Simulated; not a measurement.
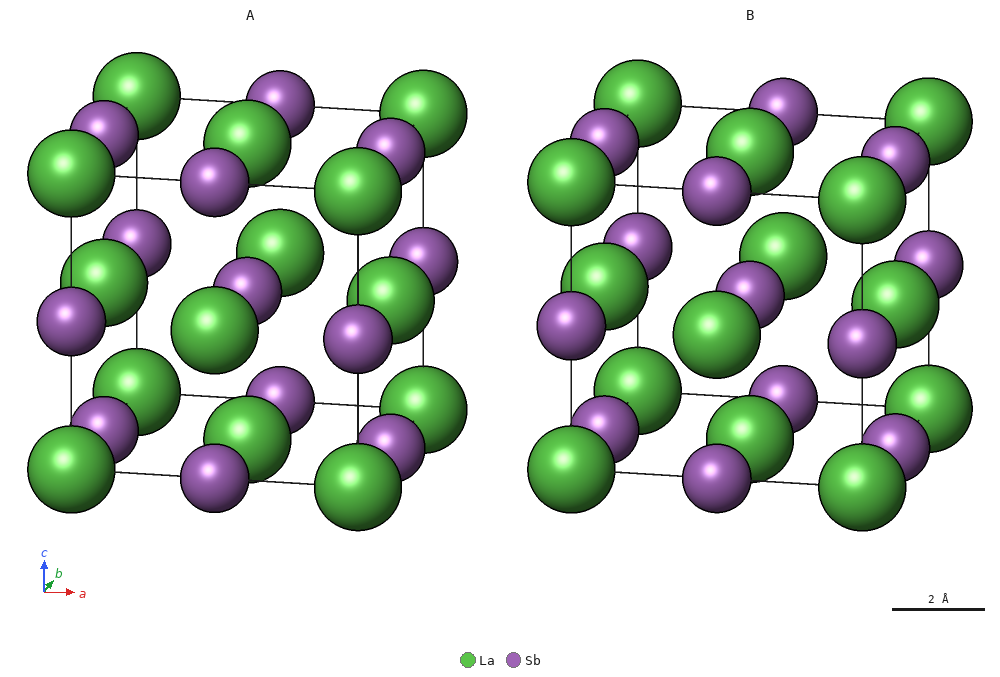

Two geometries of crystalline LaSb (a generated structure, set up in Fm-3m): one is the relaxed structure, the other was perturbed away from it. The picture is a spheres-only view of the conventional cell (4 times the calculation's cell), seen slightly off an axis. Lengths and directions refer to the drawn axes.

Method: DFT, PBE, PAW with the program's default frozen-core files, scalar-relativistic. (plane-wave cutoff 420 eV; k-point mesh 11 × 11 × 11; occupations fermi dirac; smearing width 0.03 eV; no spin polarisation)

Which one is perturbed?

Answer. Structure A is the perturbed one. The cell is strained by +3.0 % along c and −1.5 % across it (volume 0.0 %), the atoms keeping their fractional coordinates. No relaxation follows. Energy change: +15.0 meV per atom. Pressure: 0.0 GPa before, 0.2 GPa after. The principal stresses (compression positive) are −2.8 GPa along c and 1.7 GPa across it. All forces vanish by symmetry. Some distances before and after: La–Sb 3.275 → 3.227 to 3.374 Å. The space group (tolerance 0.01 Å) goes from Fm-3m (No. 225) to I4/mmm (No. 139).

Of two timed runs behind this (inputs of 2 atoms), the shorter took 8.2 s of wall time and the longer 16 s, on one thread (processor not recorded). Launch command: `dft run input.yaml --threads 1 --pin off --max-ram 2048MiB --backend cpu --events-out ev --progress --plain --runs-dir out`. The program was a development build.
